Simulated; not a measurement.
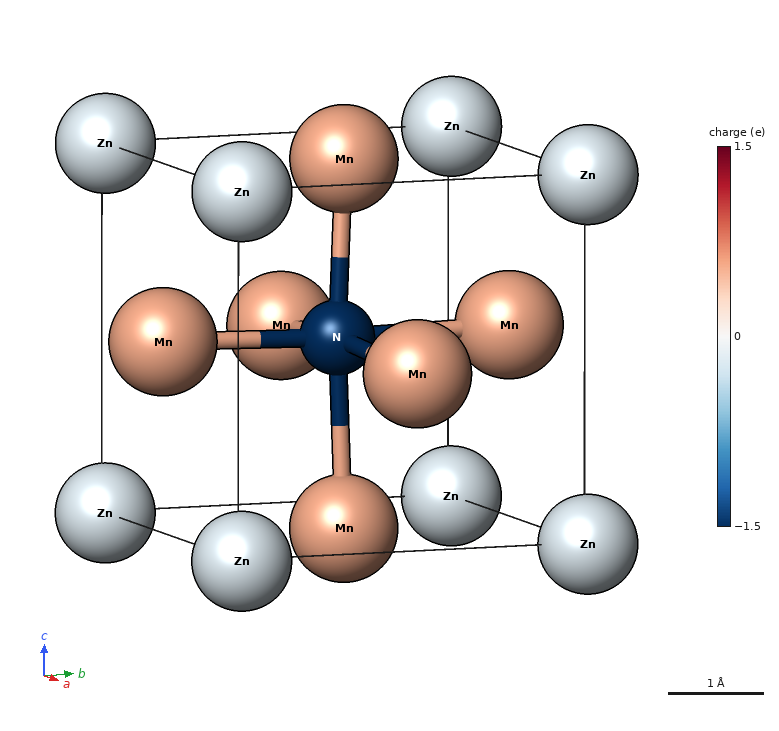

The image is a ball-and-stick drawing of a crystal, viewed slightly off an axis. The lines enclose the simulation cell; boundary atoms appear with their images. The atoms of this Mn₃ZnN cell are coloured by their Bader charge.

Level of theory and settings: unnamed code, DFT, PAW plane waves, LDA, E_cut = 420 eV, a 5×5×5 k-point grid, Fermi-Dirac smearing of 0.1 eV, spinor wavefunctions. The state is non-collinear with no net moment. The pressure of the cell is -23 GPa.

**What charges do the elements carry?**

Most positive: Mn; most negative: N. Charges: about Mn +0.6 e; Zn -0.2 e; N -1.5 e.

Where the cell comes from: a known structure type with the cell strained and the atoms shaken on purpose. No relaxation was applied. The program was used for an electronic-structure calculation on it.

At this level of theory the cell isn't at rest (stretched, at -23 GPa and force components up to 1.6 eV/Å), so its distances can differ from those at equilibrium, the more so the softer the solid, and its magnetic state may change on relaxation.

Run time: the run behind this (5 atoms in its input) took 2.3 min of wall time on 2 threads (processor not recorded). The program was a development build.
